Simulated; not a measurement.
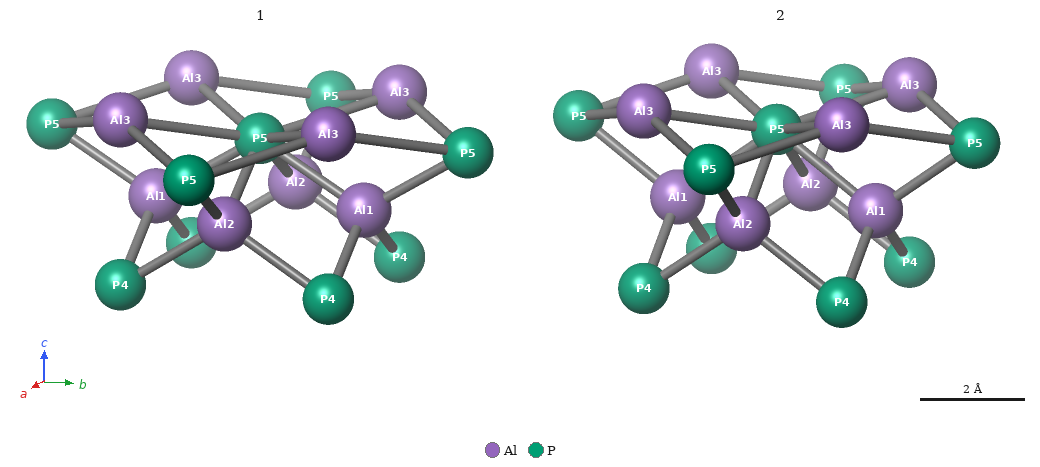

Two geometries of crystalline Al3P2 (a generated structure, set up in P4mm), drawn at one scale. One is the start of a relaxation, the other its converged end. Style: ball-and-stick. Shown: the atoms within 4.2 Å of the atom that moves most (axes of the cell of the calculation), slightly off an axis.

Computed with DFT PBE, scalar-relativistic, plane waves, PAW. (plane-wave cutoff 420 eV; k-point mesh 10 × 10 × 6; occupations gaussian; smearing width 0.1 eV; no spin polarisation; cell and atoms relaxed; force threshold 0.01 eV/Å; at most 80 steps)

> Which of the two is the end point?

Structure 1 is the relaxed one. The atom that moves furthest relative to the cell is P5 (0.077 Å along −c). Largest moves by element: P 0.077 Å, Al 0.036 Å. The drawn cell changes as follows: a = b 4.051 → 4.256 Å (+5.1 %), c 5.985 → 5.670 Å (−5.3 %); the volume changes by +4.6 %. Among the contacts that change: Al3–P5 2.932 → 3.077 Å, Al3–P4 2.477 → 2.409 Å, Al1–P4 2.471 → 2.517 Å, Al1–P5 2.502 → 2.482 Å. Among the angles between lasting bonds that change: P5–Al1–P5 108.1° → 118.0°, Al1–P5–Al1 108.1° → 118.0°, P4–Al1–P4 110.1° → 115.5°. The space group stays P4mm (No. 99). After 8 accepted moves (10 points after the start) the energy has fallen by 25.6 meV per atom. The largest force component goes from 0.24 to 0.00057 eV/Å. Pressure: 0.64 GPa at the start and 0.00 GPa at the end. At 2 points the geometry stayed and the basis and grid were re-selected for the new cell (energy shift of 0.5 meV per atom at most each time).

Cost: the PBE cell relaxation behind this (5 atoms in its input) took 1.9 min on one thread of Intel Xeon Platinum 8488C (Sapphire Rapids), with a peak memory of 0.47 GiB. Launch command: `dft run input.yaml --threads 1 --pin off --max-ram 2560MiB --backend cpu --events-out ev --progress --plain --runs-dir out`. The host was shared, so the time is rough. The program was a development build.
